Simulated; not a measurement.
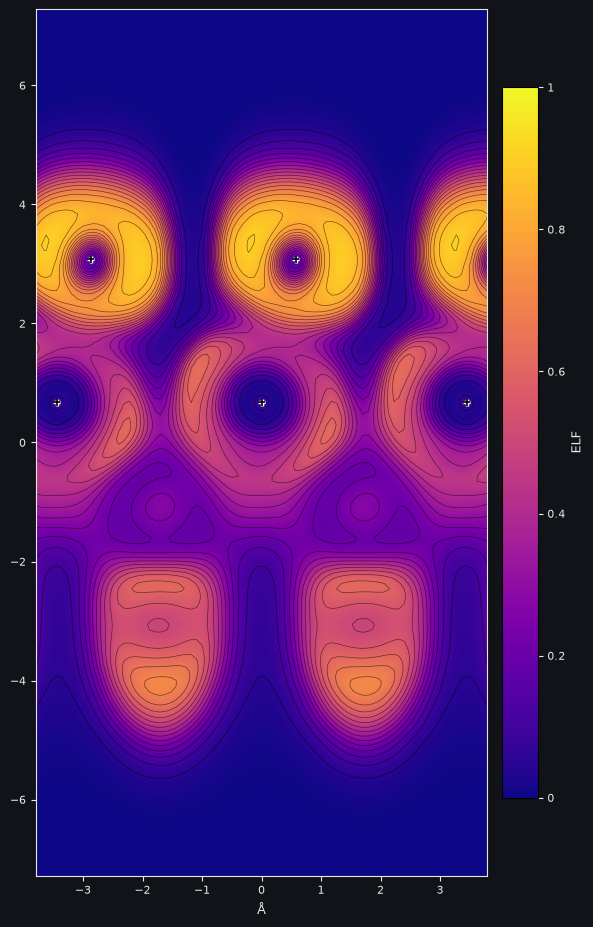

The electron localisation function on a plane through atoms (crosses mark nuclei in the plane).

Computed with DFT PBE+D3(BJ), scalar-relativistic, plane waves, PAW.

Candidates:
A. Te2MoCl (slab), a = 3.44 Å, b = 3.44 Å, c = 19.26 Å, α = 90.00°, β = 90.00°, γ = 120.00°. A point of a scan over the structure, not its minimum; not relaxed (largest force 0.3 eV/Å); PAW files of the earlier set (soft_1); the program warned that a starting moment wasn't kept; spin-polarised, but the moments vanished.
B. Te2Mo (slab), a = 3.44 Å, b = 3.44 Å, c = 19.26 Å, α = 90.00°, β = 90.00°, γ = 120.00°. Computed without spin polarisation; PAW files of the earlier set (soft_1).

Q: Which system is this?

A: Candidate A: Te2MoCl on the (100) plane of the calculation cell, a cut from vacuum to vacuum, which holds Te and Cl. Te–Cl (2.47 Å): the ELF peaks at about 0.75 in the valence shell of Cl, 0.8 Å from its nucleus, and is about 0.45 at the midpoint.

Wall time of the runs: PBE+D3(BJ) single point (3 atoms), 2.1 s on 2 threads of Intel Xeon 6975P-C (Granite Rapids); PBE+D3(BJ) relaxation (4 atoms), 24 s on 2 threads of AMD EPYC 9R45 (Zen 5). This isn't a like-for-like benchmark. The hosts were shared with other jobs. The program was a development build.
